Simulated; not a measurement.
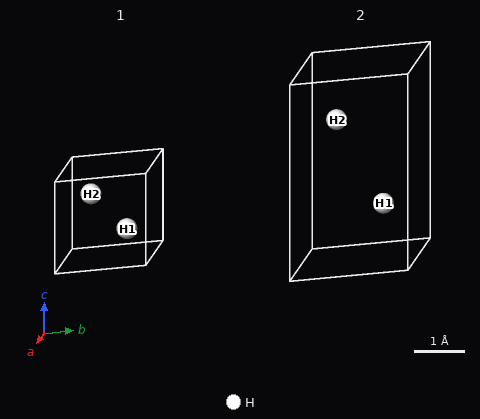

Two geometries of crystalline H (a generated structure, set up in P6_3/mmc), drawn at one scale. One is the start of a relaxation, the other its converged end. The picture is a ball-and-stick view of the cell of the calculation, seen slightly off an axis.

All numbers below come from DFT, PBE, PAW with the program's default frozen-core files, scalar-relativistic. Settings: plane-wave cutoff 420 eV; k-point mesh 17 × 17 × 9; occupations fermi dirac; smearing width 0.05 eV; no spin polarisation; cell and atoms relaxed; force threshold 0.005 eV/Å; at most 80 steps.

Which of the two is the end point?

Answer. Structure 1 is the relaxed one. Case: cell and atoms relaxed from a first guess. The energy falls by 2.170 eV per cell of the calculation in 19 accepted moves (23 points after the start). All forces vanish by symmetry, so only the cell relaxes. The pressure goes from −14.16 to 0.01 GPa. The line search rejected the trial steps at points 13, 15 of the run, counted from 0. The SCF was repeated twice at an unchanged geometry on a basis and grid sized afresh for the cell, which shifted the energy by 4.9 meV per cell of the calculation at most. The atoms keep their places relative to the cell (all moves are under 0.005 Å). Cell: a = b 2.512 → 1.932 Å (−23.1 %), c 4.070 → 1.905 Å (−53.2 %). Volume −72.3 %. The space group stays P6_3/mmc (No. 194). The run took of the order of 10 core-seconds on a shared host.
